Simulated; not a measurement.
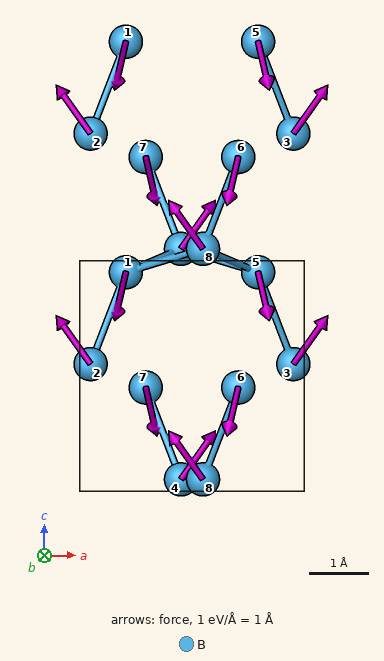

Starting geometry of a crystal of B (a generated structure, set up in P-4n2) (coarse preliminary run) with the computed forces as purple arrows. Style: ball-and-stick. Shown: the cell of the calculation, repeated 1 × 1 × 2 with one cell outlined, along the b axis.

Level of theory: DFT PBE, scalar-relativistic, plane waves, PAW. (plane-wave cutoff 420 eV; k-point mesh 4 × 4 × 4; occupations gaussian; smearing width 0.1 eV; no spin polarisation; cell and atoms relaxed; force threshold 0.04 eV/Å; at most 70 steps)

**Is this structure relaxed? If not, where do the atoms go?**

It isn't relaxed: the largest force vector, on B atoms, is 1.05 eV/Å. The final displacements follow the starting forces only in part (cosine between the two patterns 0.83). The energy falls by 410 meV per atom in 6 accepted moves (8 points after the start). The largest force component goes from 0.84 to 0.0023 eV/Å. Pressure: 29.84 GPa at the start and 0.04 GPa at the end. The SCF was repeated twice at an unchanged geometry on a basis and grid sized afresh for the cell, which shifted the energy by 6.9 meV per atom at most. The largest moves relative to the cell, 0.42 Å, are those of 8 atoms (B1, B2, B3, B4 and others). B2 goes along [−2 −2 3]. Cell: a = b 3.825 → 3.655 Å (−4.4 %), c 3.923 → 4.654 Å (+18.6 %). Volume +8.4 %. Near-neighbour distances that change, for instance: B1–B5 2.281 → 1.828 Å, B1–B3 2.084 → 1.739 Å, B1–B5 (another image) 1.618 → 1.828 Å, B1–B4 1.662 → 1.739 Å. Bond angles that change, for instance: B5–B3–B7 131.9° → 180.0°, B1–B3–B6 144.4° → 180.0°, B2–B3–B6 154.0° → 121.7°. The space group (tolerance 0.01 Å) goes from P-4n2 (No. 118) to I4_1/amd (No. 141).

Limits of the set-up: the k-point mesh may be coarse for a cell with partly filled bands.

Run time: the PBE cell relaxation behind this (8 atoms in its input) took 22 s of wall time on one thread of Arm Neoverse V1, with a peak memory of 0.31 GiB. Launch command: `dft run input.yaml --threads 1 --pin off --max-ram 2560MiB --backend cpu --events-out ev --progress --plain --runs-dir out`. The host was shared with other jobs. The program was a development build.
